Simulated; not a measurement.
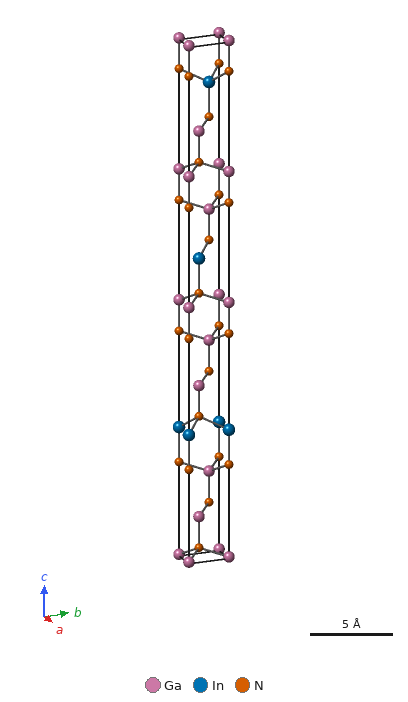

Fig. 1: The structure as given in the input (ball-and-stick view of the cell 3 times as large as that of the calculation, set on its symmetry axes, seen slightly off an axis). An atom can appear more than once, as a periodic image. Near neighbours in the periodic cell (some may lie outside the picture): Ga has 4 N at 1.92 to 1.99 Å; In has 4 N at 2.08 to 2.17 Å; N has 4 Ga at 1.94 to 1.99 Å; N has 3 Ga at 1.98 Å and 1 In at 2.17 Å; N has 1 Ga at 1.92 Å and 3 In at 2.08 Å.

**InGa3N4: band-structure calculation (part 1 of 2)**

InGa3N4 (R3m, 8 atoms in the cell), computed with DFT, PBE, plane waves, PAW, no spin polarisation.

The structure was built on a prototype by a generator; it need not be a known phase. The geometry comes from this level: r2SCAN.

Log:
```
basis.fft_grid_basis auto: the FFT boxes are laid along the combinations [[1, -1, 0], [0, 1, 0], [0, -1, 1]] of the cell's own vectors, 3.263, 10.910 and 3.263 Å long. The dense box has 24×75×24 points. Along the cell's own vectors, as sized, it would have 75×75×75, 9.77 times as many. Of the 6 symmetry operations that the crystal satisfies within crystal.symmetry.tolerance (time reversal apart; of a slab, those that keep its plane) the dense box along the cell's own vectors carries 6, and the one as laid loses 4 of those. basis.fft_grid_basis: typed keeps the cell's own vectors: state it where this run's energies or levels are differenced outside the engine with another run's, or held beside a run that keeps those vectors. Those combinations have planes normal to reciprocal vector 3, as the cell's own vectors have. Each planar average written beside output.write_density, output.write_potential has a row for each plane of the box: 24. The volumetric files lie along those combinations, not along the cell's own vectors: a cube or XSF file states them, and fields.json those of NumPy files.
scf.n_extra_bands = 6 over 36 filled bands (N_el = 72.0): the run solves 42 bands
Engine: dft, aarch64-unknown-linux-gnu
Pseudopotentials: kind: paw
Pseudopotential: Ga, paw, valence charge 13, recommended cutoff 420 eV (normal), Ga.paw
Pseudopotential: In, paw, valence charge 13, recommended cutoff 420 eV (normal), In.paw
Pseudopotential: N, paw, valence charge 5, recommended cutoff 420 eV (normal), N.paw
Functional definition: PBE
  parameter kappa = 0.804
  parameter beta = 0.06672455060314922
  exchange = pbe_x(kappa = kappa, mu = beta*pi^2/3)
  correlation = pbe_c(beta = beta)
Crystal: 8 atoms, lattice volume = 99.106 Å³
Basis set: ecut = 420 eV, 1973 PW (Γ), FFT grids on a1−a2, a2, −a2+a3, exchange–correlation on 48×150×48 points (8 copies of the dense FFT grid, shifted against one another)
Bands: 42, of which v1, the nominal top of the filled ones, is band 36 counted from 1 (35 counted from 0)
Symmetry: 6 space group operations
Space group: R3m (ITA 160), of the structure as read, at distance tolerance 4.6e-5 Å
k-points: 116 of 1000 (time reversal used)
Non-local potential: Ga, projectors of the file, l = 0: 2, l = 1: 2, l = 2: 3, l = 3: 1
Non-local potential: In, projectors of the file, l = 0: 2, l = 1: 2, l = 2: 2, l = 3: 2
Non-local potential: N, projectors of the file, l = 0: 2, l = 1: 2, l = 2: 1
PAW form: soft (Blöchl's): semilocal exchange-correlation on the pseudo side does not see the compensation charge
PAW one-centre angular grid: Ga, 590 points (default); XC on 64 Gauss nodes
PAW one-centre angular grid: In, 590 points (default); XC on 64 Gauss nodes
PAW one-centre angular grid: N, 110 points (default); XC on 64 Gauss nodes
Initial density: superposition of atomic densities (neutral atoms: chi_scale 0, normalization atom), corrected by the library's trained network
Initial wavefunctions: pseudopotential atomic-orbital guess
Functional: x = pbe(κ = 0.804, μ = 0.2195149727645171), c = pbe(β = 0.06672455060314922)
SCF iter   1: F=—  HF=-18484.818167 eV  |F-HF|=—  |Δ(HF+E_count)|=         —  Δρ=2.37e-3  dr2=9.63e-3  ethr=1.77e-3  ⟨swp⟩=8.3  Hψ=19699  notcnv=0
preconditioner: auto → Resta (q_TF=auto, 2.587 Å⁻¹)  ε∞=5.2  [insulator: Δε(μ)=0.620 eV  Ē_g=15.422 eV  σ=0.020 eV  W_gap=1.00  n_scr=32 (ndim 8)  ℏωp=31.6 eV  f_vac=0.001  D(μ)=0.00/eV (n_scr^D=0)  ε∞_Penn≈5.2]
SCF iter   2: F=—  HF=-18484.817480 eV  |F-HF|=—  |Δ(HF+E_count)|=   6.87e-4  Δρ=1.05e-3  dr2=2.77e-3  ethr=1.34e-5  ⟨swp⟩=2.2  Hψ=8811  notcnv=0  defer=221
SCF iter   3: F=—  HF=-18484.817218 eV  |F-HF|=—  |Δ(HF+E_count)|=   2.62e-4  Δρ=3.49e-4  dr2=2.68e-4  ethr=3.84e-6  ⟨swp⟩=2.4  Hψ=7241  notcnv=0  defer=221
SCF iter   4: F=—  HF=-18484.817155 eV  |F-HF|=—  |Δ(HF+E_count)|=   6.26e-5  Δρ=1.68e-4  dr2=5.05e-5  ethr=3.72e-7  ⟨swp⟩=2.0  Hψ=8584  notcnv=0  defer=221
SCF iter   5: F=—  HF=-18484.817119 eV  |F-HF|=—  |Δ(HF+E_count)|=   3.63e-5  Δρ=6.43e-5  dr2=3.86e-6  ethr=7.01e-8  ⟨swp⟩=2.0  Hψ=8600  notcnv=0  defer=221
SCF iter   6: F=—  HF=-18484.817120 eV  |F-HF|=—  |Δ(HF+E_count)|=   5.28e-7  Δρ=1.78e-5  dr2=3.78e-7  ethr=5.36e-9  ⟨swp⟩=2.3  Hψ=7369  notcnv=0  defer=221
SCF iter   7: F=-18484.817120 eV  HF=-18484.817120 eV  |F-HF|=1.44e-8  |Δ(HF+E_count)|=   1.14e-7  Δρ=5.26e-6  dr2=2.70e-8  ethr=1.39e-10  ⟨swp⟩=13.6  Hψ=35082  notcnv=0
SCF 1 converged in 7 iterations: F = -18484.817120 eV  dr2 = 2.70e-8
  greatest PAW one-centre occupation: 0.995 electrons in one spin orbital (limit 2), on the Ga atom at site 2 (counted from 0), in its partial waves of l = 2
```

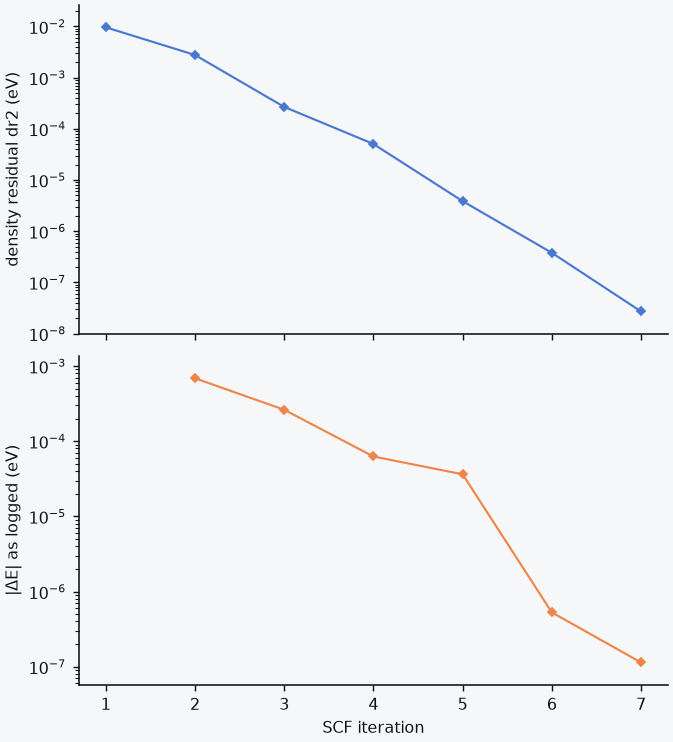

Fig. 2: Convergence of the self-consistent field: density residual dr2 and size of the energy change against the SCF iteration. The residual falls at every step.

```
NSCF: frozen V_eff on 73 k-points
SCF converged after 7 iterations
Free energy (F): -18484.817120 eV
Harris-Foulkes:  -18484.817120 eV  (|F-HF|=1.44e-8)
Internal energy: -18484.817120 eV  (E = F + TS)
E sigma→0 (E₀):  -18484.817120 eV
Fermi energy:    10.312973 eV
--- Per-component energies (eV) ---
  E_band       = -15.076039
  E_kinetic    = 1115.127927
  E_local      = -7219.413664  (includes V_loc(G=0)·N_el)
  E_nonlocal   = 1838.391943
  E_hartree    = 3233.733772
  E_xc         = -660.703221
  E_vxc        = -576.921153  (∫ρ·V_xc dr)
  E_paw        = -10646.494503  (= ΣΔE_a)
  E_vpaw       = -1639.730002  (= ΣTr[D̂ρ^β])
  E_aug_tail   = 0.000211  (compensation charges beyond the density's cutoff)
  E_ewald      = -6145.459583
  E_smearing   = -0.000000  (= −TS)
  E_closure    = -0.000000  (closes the sum)
  Σ components = -18484.817120   (vs F -18484.817120, Δ=0.00e0)
--- Forces (eV/Å), atoms counted from 1 ---
  atom   1  Ga     0.00000000    -0.00000000    -0.04494646
  atom   2  Ga     0.00000000    -0.00000000    -0.04158276
  atom   3  Ga    -0.00000000    -0.00000000    -0.06603982
  atom   4  In     0.00000000    -0.00000000     0.11847771
  atom   5  N      0.00000000     0.00000000     0.04221570
  atom   6  N      0.00000000     0.00000000     0.04250461
  atom   7  N      0.00000000     0.00000000    -0.04625902
  atom   8  N      0.00000000    -0.00000000    -0.00432664
  max |Σ_I F_I| component: 4.33e-5 eV/Å
--- Stress (GPa, compression-positive) ---
        5.426441       0.000000       0.000000
        0.000000       5.426441      -0.000000
        0.000000      -0.000000       5.560117
  P = ⅓ Tr σ = 5.4710 GPa (54.710 kbar)
--- Band table (eV; the first three rows and the last of 116) ---
  k-point 0: bands = ["-5.9342", "-5.5440", "-5.4026", "-5.2313", "-3.9181", "-3.9181", "-3.8476", "-3.8308", "-3.8308", "-3.7144", "-3.7144", "-3.6751", "-3.6751", "-3.6240", "-3.6240", "-3.5681", "-3.5681", "-3.4526", "-3.4526", "-3.4208", "-3.3304", "-3.1559", "-3.1559", "-2.1079", "2.9004", "5.7538", "5.9507", "8.5989", "8.5989", "8.9938", "8.9938", "9.2713", "9.2713", "9.5976", "9.9835", "9.9835", "10.5916", "13.0056", "13.2683", "13.8615", "16.9014", "18.3350"]
  k-point 1: bands = ["-5.8533", "-5.5025", "-5.3736", "-5.2217", "-3.9042", "-3.8960", "-3.8372", "-3.8165", "-3.8151", "-3.7010", "-3.7009", "-3.6903", "-3.6714", "-3.6085", "-3.5971", "-3.5841", "-3.5642", "-3.4786", "-3.4474", "-3.3559", "-3.2539", "-3.1590", "-3.1304", "-2.0234", "3.0379", "5.6514", "6.0164", "8.0047", "8.2883", "8.4233", "8.6268", "8.7877", "9.2171", "9.2377", "9.6116", "9.8773", "11.4316", "13.3873", "13.7409", "14.3993", "16.9978", "17.7352"]
  k-point 2: bands = ["-5.6537", "-5.4188", "-5.3124", "-5.1978", "-3.8704", "-3.8565", "-3.7988", "-3.7806", "-3.7573", "-3.7147", "-3.6742", "-3.6657", "-3.6601", "-3.6169", "-3.5641", "-3.5252", "-3.5236", "-3.4839", "-3.4176", "-3.3001", "-3.1604", "-3.1113", "-2.8573", "-1.8081", "3.4183", "5.2500", "5.9267", "6.8054", "7.1082", "7.5803", "8.0016", "8.3601", "8.4060", "8.9923", "9.3577", "9.6017", "12.3472", "13.8989", "14.5781", "15.1965", "16.7791", "17.0356"]
  k-point 115: bands = ["-5.8892", "-5.6401", "-5.3651", "-5.2264", "-3.9173", "-3.9173", "-3.8308", "-3.8308", "-3.7922", "-3.7209", "-3.7186", "-3.7186", "-3.6762", "-3.6762", "-3.6182", "-3.6182", "-3.5684", "-3.5684", "-3.4534", "-3.4534", "-3.1560", "-3.1560", "-2.7110", "-2.5324", "3.8038", "3.8855", "7.9540", "8.1053", "8.6286", "8.6286", "8.9031", "8.9031", "9.3540", "9.3540", "9.9616", "9.9616", "11.6120", "12.1397", "13.6166", "13.8660", "16.9156", "18.3348"]
```

File rho_z.tsv:
```
# z_ang	rho[e/angstrom^3]
# format = dft-planar-average/11
# lattice	1.631671880	0.942046199	10.745963788
# lattice	-1.631671880	0.942046199	10.745963788
# lattice	0.000000000	-1.884092399	10.745963788
# sites	8
# site	31	1.631671880	0.942046199	10.639065449
# site	31	0.000000000	-0.000000000	8.069240162
# site	31	0.000000000	-0.000000000	16.242651024
# site	49	0.000000000	-0.000000000	24.193498020
# site	7	0.000000000	-0.000000000	10.012242659
# site	7	0.000000000	-0.000000000	18.187074223
# site	7	0.000000000	-0.000000000	26.364730187
# site	7	0.000000000	-0.000000000	1.810608998
0.000000	8.644273e-1
0.454578	7.881701e-1
0.909157	6.767748e-1
1.363735	6.278307e-1
1.818314	6.796012e-1
2.272892	7.808079e-1
2.727471	8.306703e-1
3.182049	7.763423e-1
3.636628	6.729974e-1
4.091206	6.222292e-1
4.545784	6.728112e-1
5.000363	7.832095e-1
5.454941	8.559659e-1
5.909520	8.301167e-1
6.364098	7.426385e-1
6.818677	6.722986e-1
7.273255	6.515708e-1
7.727834	6.595819e-1
8.182412	6.656799e-1
8.636991	6.583904e-1
9.091569	6.520081e-1
9.546147	6.775909e-1
10.000726	7.527588e-1
10.455304	8.413359e-1
```

The PBE band structure behind this (8 atoms in its input) took 21 s (wall time) on 4 threads of Arm Neoverse V1, with a peak memory of 0.7 GiB. Launch command: `dft run input.yaml --threads 4 --pin off --max-ram 6451MiB --backend cpu --events-out ev --progress --plain --runs-dir out`. The host was shared, so the time is rough. The program was a development build.
